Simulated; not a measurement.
System: ZrMn₂.

```
Zr Mn
1.0
     4.89672    0.00000    0.00000
     0.00000    4.89672    0.00000
     0.00000    0.00000    5.04827
Zr Mn
2 4
Direct
  0.00000 0.00000 0.00000
  0.50000 0.50000 0.50000
  0.33526 0.33526 0.00000
  0.16474 0.83526 0.50000
  0.66474 0.66474 0.00000
  0.83526 0.16474 0.50000
```

Space group P4₂/mnm; started from the rutile_136 prototype, which need not be the ambient phase; spin-polarised.

Method: DFT PBE, scalar-relativistic, plane waves, PAW.

**What will maps of the valence pseudo-density, electron localisation function and spin density show?**

Zr–Mn (2.32 Å): ρ is about 0.59 e/Å³ halfway; the ELF is about 0.25 at the midpoint (no localised pair shows between them).
The largest spin moments sit on Mn: +2.7 μB (×4) in one cell of 6 atoms, with smaller moments on Zr (up to −0.33 μB): parallel moments on the main sites in this solution. The cell of the calculation (6 atoms) carries 10.3 μB of net spin moment.

**Metal or insulator at this level of theory?**

It is gapless in this calculation (a metal or semimetal).

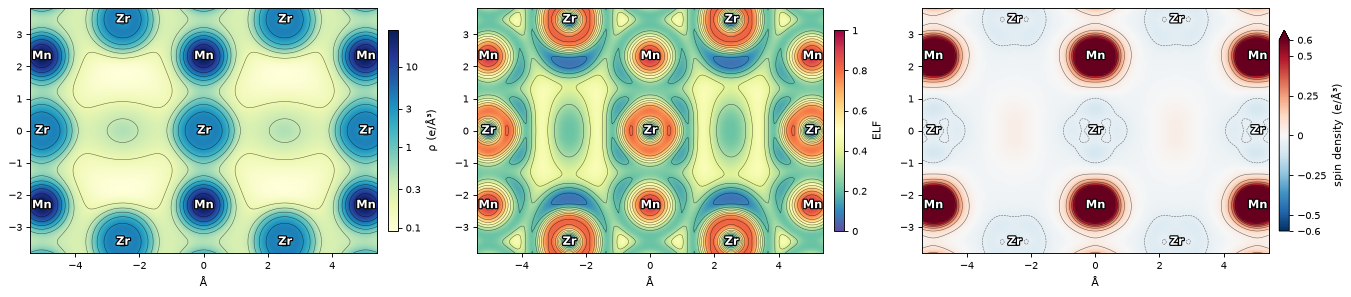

Computed valence pseudo-density, electron localisation function and spin density on the (11̄0) plane of the conventional cell, in this order. 

Cost: the PBE cell relaxation behind this (6 atoms in its input) took 4.6 min of wall time on one thread of Intel Xeon Platinum 8581C (Emerald Rapids), with a peak memory of 1 GiB. Launch command: `dft run input.yaml --threads 1 --pin off --max-ram 2560MiB --backend cpu --events-out ev --progress --plain --runs-dir out`. The host was shared, so the time is rough. The program was a development build.
